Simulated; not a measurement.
## WSe: a changed input and its effect

System: WSe (2 atoms in the cell).
Method of run A: DFT PBEsol, scalar-relativistic, plane waves, PAW, spin-polarised.

The structure was built on a prototype by a generator; it need not be a known phase. Text and figures count atoms from 1; the logs count them from 0 in places.

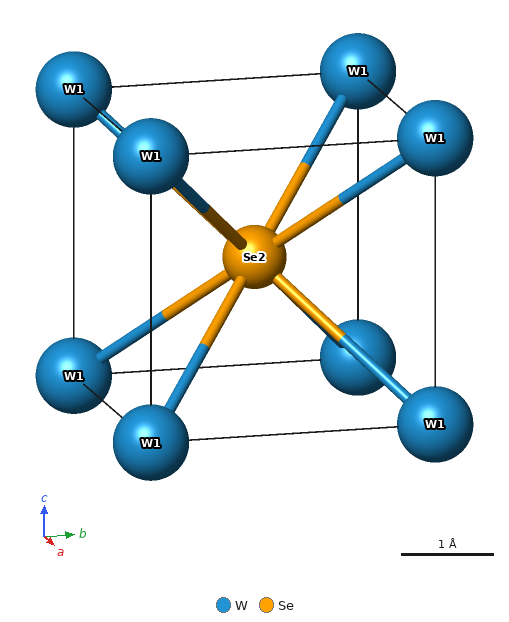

Figure 1. The input geometry (ball-and-stick view of the cell of the calculation, seen slightly off an axis; atoms are numbered from 1 in the order of the input). An atom can appear more than once, as a periodic image. Near neighbours in the periodic cell (some may lie outside the picture): W has 8 Se at 2.80 Å; Se has 8 W at 2.80 Å.

## The input, run A
```yaml
crystal:
  lattice:
    - [3.2319556321, 0.0, 0.0]
    - [0.0, 3.2319556321, 0.0]
    - [0.0, 0.0, 3.2319556321]
  atoms:
    - { symbol: W, position: [0.0, 0.0, 0.0], spin: 2.5 }
    - { symbol: Se, position: [0.5, 0.5, 0.5] }
basis:
  ecutwfc: 420
kpoints:
  mp_grid: { grid: [14, 14, 14] }
hamiltonian:
  xc: pbesol
scf:
  occupations: { method: gaussian, width: 0.1 }
  lower_state_search: "off"
output:
  forces: true
  stress: true
  eigenvalues: true
  populations: true
magnetization:
  spin_polarized: true
```

Launched with:
```bash
dft run input.yaml --threads 1 --pin off --max-ram 2560MiB --backend cpu --events-out ev --progress --plain --runs-dir out
```

Hardware: 1 thread of Intel Xeon @ 2.50GHz (Skylake/Cascade Lake), 189 GiB of memory available, shared host.

## Output, shortened to warnings, some set-up lines, iterations and results (run A)
```
WARN: the starting moments were not kept: the SCF closed with an absolute magnetisation of 1.8e-6 μB, where they sum to 2.5 μB in size (1 site). That is at most 0.1 of that sum. Measured as dr2_m measures the in/out step, that magnetisation stands 4.8e-13 eV from none, at or under the dr2_threshold of 1.0e-7 eV: it is no larger than a step whose dr2_m would equal this threshold. The system may …
Basis set: ecut = 420 eV, 691 PW (Γ), exchange–correlation on 48×48×48 points (8 copies of the dense FFT grid, shifted against one another)
Symmetry: 48 space group operations
k-points: 120 of 2744
Initial density: superposition of atomic densities (chi_scale 0.1, normalization cell)
[...]
SCF iter   1: F=—  HF=-15679.290539 eV  |F-HF|=—  |Δ(HF+E_count)|=         —  Δρ=7.15e-2 (↑7.15e-2 ↓6.44e-2)  dr2=1.95e-1  dr2_m=1.38e0  M=0.915 μB ∫|m|=0.987 μB  β_m=0.30  …
SCF iter   2: F=—  HF=-15679.466987 eV  |F-HF|=—  |Δ(HF+E_count)|=   1.76e-1  Δρ=5.37e-2 (↑5.37e-2 ↓4.87e-2)  dr2=1.19e-1  dr2_m=7.79e-1  M=0.759 μB ∫|m|=0.834 μB  β_m=0.30  …
SCF iter   3: F=—  HF=-15679.555623 eV  |F-HF|=—  |Δ(HF+E_count)|=   8.86e-2  Δρ=3.81e-2 (↑3.65e-2 ↓3.81e-2)  dr2=1.75e-3  dr2_m=4.30e-1  M=0.656 μB ∫|m|=0.728 μB  β_m=0.30  …
SCF iter   4: F=—  HF=-15679.622284 eV  |F-HF|=—  |Δ(HF+E_count)|=   6.67e-2  Δρ=2.89e-2 (↑2.88e-2 ↓2.89e-2)  dr2=6.09e-4  dr2_m=2.57e-1  M=0.544 μB ∫|m|=0.612 μB  β_m=0.30  …
SCF iter   5: F=—  HF=-15679.666224 eV  |F-HF|=—  |Δ(HF+E_count)|=   4.39e-2  Δρ=2.24e-2 (↑2.24e-2 ↓2.24e-2)  dr2=5.71e-5  dr2_m=1.56e-1  M=0.453 μB ∫|m|=0.517 μB  β_m=0.30  …
[... 8 lines ...]
SCF iter  14: F=—  HF=-15679.758286 eV  |F-HF|=—  |Δ(HF+E_count)|=   1.27e-6  Δρ=3.26e-5 (↑3.26e-5 ↓1.85e-5)  dr2=3.74e-7  dr2_m=1.58e-7  M=0.001 μB ∫|m|=0.001 μB  β_m=0.76  …
SCF iter  15: F=-15679.758286 eV  HF=-15679.758286 eV  |F-HF|=2.16e-9  |Δ(HF+E_count)|=   2.36e-7  Δρ=3.55e-6 (↑3.55e-6 ↓3.49e-6)  dr2=9.14e-10  dr2_m=3.65e-9  M=0.000 μB …
SCF iter  16: F=-15679.758286 eV  HF=-15679.758286 eV  |F-HF|=1.36e-10  |Δ(HF+E_count)|=   4.45e-9  Δρ=8.19e-7 (↑5.32e-7 ↓8.19e-7)  dr2=4.39e-11  dr2_m=1.25e-10  M=-0.000 μB …
SCF iter  17: F=-15679.758286 eV  HF=-15679.758286 eV  |F-HF|=5.46e-12  |Δ(HF+E_count)|=  2.00e-10  Δρ=6.11e-8 (↑6.11e-8 ↓5.84e-8)  dr2=1.16e-13  dr2_m=1.07e-12  M=-0.000 μB …
SCF 1 converged in 17 iterations: F = -15679.758286 eV  dr2 = 1.16e-13
SCF converged after 17 iterations
Magnetization: -0.0000 μB (15.0000 up, 15.0000 down)
Absolute magnetization: 0.0000 μB (∫|ρ↑−ρ↓|, with the PAW one-centre terms)
Spin contamination: 0.0000 ħ² per cell (⟨S²⟩ above its minimum at these occupations)
Per-site moments (μB) at R_I (Å): [(-1.1601738644753187e-6, 1.1545692185374021), (1.4205668379674683e-7, 1.1545692185374021)]
Free energy (F): -15679.758286 eV
Harris-Foulkes:  -15679.758286 eV  (|F-HF|=5.46e-12)
Internal energy: -15679.748658 eV  (E = F + TS)
E sigma→0 (E₀):  -15679.753472 eV
Entropy (-TS):   -0.009628 eV (-4.814 meV/atom)
Fermi energy:    18.251654 eV
--- Per-component energies (eV) ---
  E_band       = -391.617728
  E_kinetic    = 566.924208
  E_local      = -2539.165108  (includes V_loc(G=0)·N_el)
  E_nonlocal   = -585.265743
  E_hartree    = 1207.588787
  E_xc         = -367.166773
  E_vxc        = -335.141690  (∫ρ·V_xc dr)
  E_paw        = -10306.623542  (= ΣΔE_a)
  E_vpaw       = 85.853697  (= ΣTr[D̂ρ^β])
  E_aug_tail   = -0.000669  (compensation charges beyond the density's cutoff)
  E_ewald      = -3657.270060
  E_core_change = 1.230243  (= ΣΔE_core)
  E_smearing   = -0.009628  (= −TS)
  E_closure    = 0.000000  (closes the sum)
  Σ components = -15679.758286   (vs F -15679.758286, Δ=0.00e0)
--- Forces (eV/Å), atoms counted from 1 ---
  atom   1  W     -0.00000000    -0.00000000    -0.00000000
  atom   2  Se    -0.00000000    -0.00000000     0.00000000
  max |Σ_I F_I| component: 8.38e-31 eV/Å
--- Stress (GPa, compression-positive) ---
      -19.522425       0.000000       0.000000
       -0.000000     -19.522425       0.000000
        0.000000      -0.000000     -19.522425
  P = ⅓ Tr σ = -19.5224 GPa (-195.224 kbar)
--- Löwdin populations: 2 sites ---
  site symbol       q [e]    m [muB]
     0      W     13.8293    -0.0000
     1     Se     15.9553     0.0000
  spilling = 0.007178 (of n_electrons = 30.000000)
```

The input of run B differs as follows (lines with − go, lines with + come):
```diff
-    - { symbol: W, position: [0.0, 0.0, 0.0], spin: 2.5 }
+    - { symbol: W, position: [0.0, 0.0, 0.0] }
-  populations: true
-magnetization:
-  spin_polarized: true
```

What does this change do to the results?

The energy is the same within 0.01 meV per atom. The SCF takes 6 iterations against 17. On the same kind of shared host run B took about 0.17 times as long. The two runs start from different initial densities, which also moves the count.

## Output, shortened to warnings, some set-up lines, iterations and results (run B)
```
Basis set: ecut = 420 eV, 691 PW (Γ), exchange–correlation on 48×48×48 points (8 copies of the dense FFT grid, shifted against one another)
Symmetry: 48 space group operations
k-points: 120 of 2744
Initial density: superposition of atomic densities (neutral atoms: chi_scale 0, normalization atom), corrected by the library's trained network
[...]
SCF iter   1: F=—  HF=-15679.759353 eV  |F-HF|=—  |Δ(HF+E_count)|=         —  Δρ=4.42e-3  dr2=4.77e-3  ethr=1.77e-3  ⟨swp⟩=5.1  Hψ=9850  notcnv=0
SCF iter   2: F=—  HF=-15679.758497 eV  |F-HF|=—  |Δ(HF+E_count)|=   8.56e-4  Δρ=2.62e-3  dr2=1.66e-3  ethr=1.59e-5  ⟨swp⟩=2.0  Hψ=4524  notcnv=0
SCF iter   3: F=—  HF=-15679.758287 eV  |F-HF|=—  |Δ(HF+E_count)|=   2.10e-4  Δρ=5.77e-4  dr2=8.32e-5  ethr=5.55e-6  ⟨swp⟩=2.0  Hψ=2676  notcnv=0
SCF iter   4: F=—  HF=-15679.758286 eV  |F-HF|=—  |Δ(HF+E_count)|=   8.25e-7  Δρ=6.61e-5  dr2=5.77e-7  ethr=2.77e-7  ⟨swp⟩=2.0  Hψ=2718  notcnv=0
SCF iter   5: F=-15679.758286 eV  HF=-15679.758286 eV  |F-HF|=4.77e-8  |Δ(HF+E_count)|=   1.08e-7  Δρ=1.34e-5  dr2=6.02e-8  ethr=1.92e-9  ⟨swp⟩=2.1  Hψ=3766  notcnv=0
SCF iter   6: F=-15679.758286 eV  HF=-15679.758286 eV  |F-HF|=1.11e-10  |Δ(HF+E_count)|=   8.51e-9  Δρ=1.58e-6  dr2=3.32e-10  ethr=2.01e-10  ⟨swp⟩=2.9  Hψ=8355  notcnv=0
SCF 1 converged in 6 iterations: F = -15679.758286 eV  dr2 = 3.32e-10
SCF converged after 6 iterations
Free energy (F): -15679.758286 eV
Harris-Foulkes:  -15679.758286 eV  (|F-HF|=1.11e-10)
Internal energy: -15679.748658 eV  (E = F + TS)
E sigma→0 (E₀):  -15679.753472 eV
Entropy (-TS):   -0.009628 eV (-4.814 meV/atom)
Fermi energy:    18.251653 eV
--- Per-component energies (eV) ---
  E_band       = -391.617194
  E_kinetic    = 566.924266
  E_local      = -2539.165064  (includes V_loc(G=0)·N_el)
  E_nonlocal   = -585.265516
  E_hartree    = 1207.588678
  E_xc         = -367.166769
  E_vxc        = -335.141686  (∫ρ·V_xc dr)
  E_paw        = -10306.623768  (= ΣΔE_a)
  E_vpaw       = 85.854454  (= ΣTr[D̂ρ^β])
  E_aug_tail   = -0.000669  (compensation charges beyond the density's cutoff)
  E_ewald      = -3657.270060
  E_core_change = 1.230243  (= ΣΔE_core)
  E_smearing   = -0.009628  (= −TS)
  E_closure    = 0.000000  (closes the sum)
  Σ components = -15679.758286   (vs F -15679.758286, Δ=0.00e0)
--- Forces (eV/Å), atoms counted from 1 ---
  atom   1  W      0.00000000     0.00000000     0.00000000
  atom   2  Se     0.00000000    -0.00000000     0.00000000
  max |Σ_I F_I| component: 6.31e-30 eV/Å
--- Stress (GPa, compression-positive) ---
      -19.522422      -0.000000       0.000000
        0.000000     -19.522422       0.000000
        0.000000      -0.000000     -19.522422
  P = ⅓ Tr σ = -19.5224 GPa (-195.224 kbar)
```

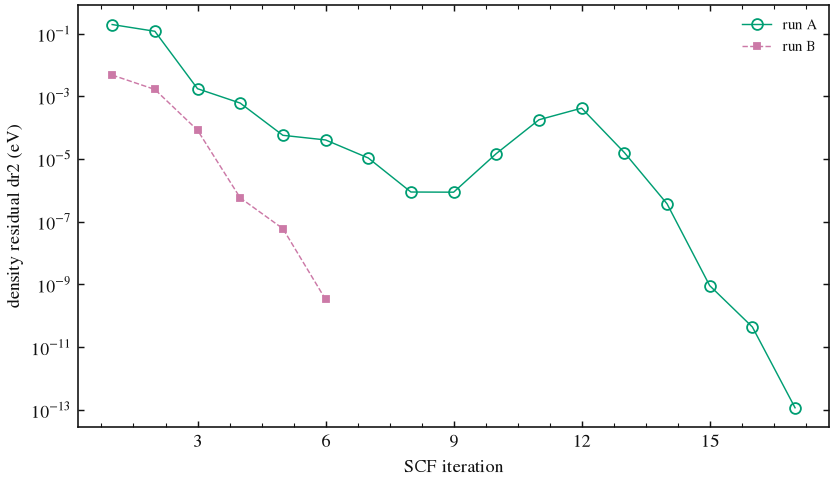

Figure 2. Convergence of the two runs: density residual dr2 against the SCF iteration. Run A takes 17 iterations in all, and run B takes 6.

## The two runs side by side

| quantity | run A | run B |
| --- | --- | --- |
| outcome | converged | converged |
| free energy per atom (eV) | −7839.8791 | −7839.8791 |
| energy per atom, smearing taken to zero (eV) | −7839.8767 | −7839.8767 |
| gap on the mesh (eV) | 0.00 | 0.00 |
| net moment of the cell (μB) | 0.00 | – |
| absolute moment of the cell (μB) | 0.00 | – |
| pressure (GPa) | −19.52 | −19.52 |
| largest force (eV/Å) | 0.000 | 0.000 |
| SCF iterations | 17 | 6 |
| irreducible k-points | 120 | 120 |
| plane waves at Γ | 691 | 691 |
| wall time (shared host) | 43 s | 7.5 s |

For both runs: Spin–orbit coupling is left out, which matters for W. The cell is under a tension of 19.5 GPa at this level, so it is not at its volume of zero pressure. For run A: Warnings: starting moments were lost or changed.
